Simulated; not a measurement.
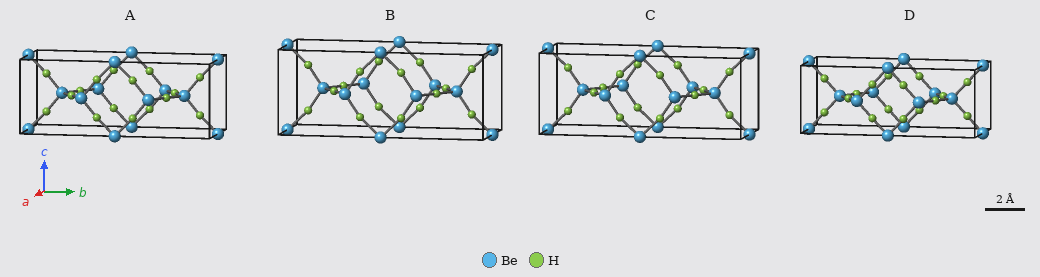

4 geometries from one relaxation of solid BeH$_{2}$ (a generated structure, set up in Cmmm) (coarse preliminary run), in shuffled order. Style: ball-and-stick. Shown: the conventional cell (2 times the calculation's cell), slightly off an axis. Lengths and directions refer to the drawn axes.

Computed with DFT PBE, scalar-relativistic, plane waves, PAW. (plane-wave cutoff 420 eV; k-point mesh 6 × 6 × 6; occupations gaussian; smearing width 0.1 eV; no spin polarisation; cell and atoms relaxed; force threshold 0.04 eV/Å; at most 70 steps)

**Order the frames from highest to lowest energy.**

D, A, C, B. They are steps 0, 2, 4, 9, at +4.903 eV per cell of the calculation, +1.477 eV per cell of the calculation, +0.279 eV per cell of the calculation relative to the last. Over 7 accepted moves (9 points after the start) the energy falls by 4.903 eV per cell of the calculation. The largest force component goes from 1.5 to 0.012 eV/Å. The pressure goes from 45.29 to 0.05 GPa. The SCF was repeated twice at an unchanged geometry on a basis and grid sized afresh for the cell, which shifted the energy by 0.160 eV per cell of the calculation at most. The largest moves relative to the cell, 0.15 Å, are those of H atoms. By element the largest moves are H 0.15 Å, Be 0.04 Å. The volume changes by +73.1 %, with a 3.959 → 4.632 Å (+17.0 %), b 9.146 → 10.771 Å (+17.8 %), c 3.507 → 4.404 Å (+25.6 %). Near-neighbour distances that change, for instance: Be–H 1.197 → 1.492 Å, Be–H 1.188 → 1.418 Å. Bond angles that change, for instance: H–Be–H 94.2° → 112.2°, Be–H–Be 180.0° → 167.3°, H–Be–H 94.2° → 86.8°. The space group stays Cmmm (No. 65). Cost: 41 s on 1 thread of Arm Neoverse V1, on a shared host, peak memory 0.39 GiB.
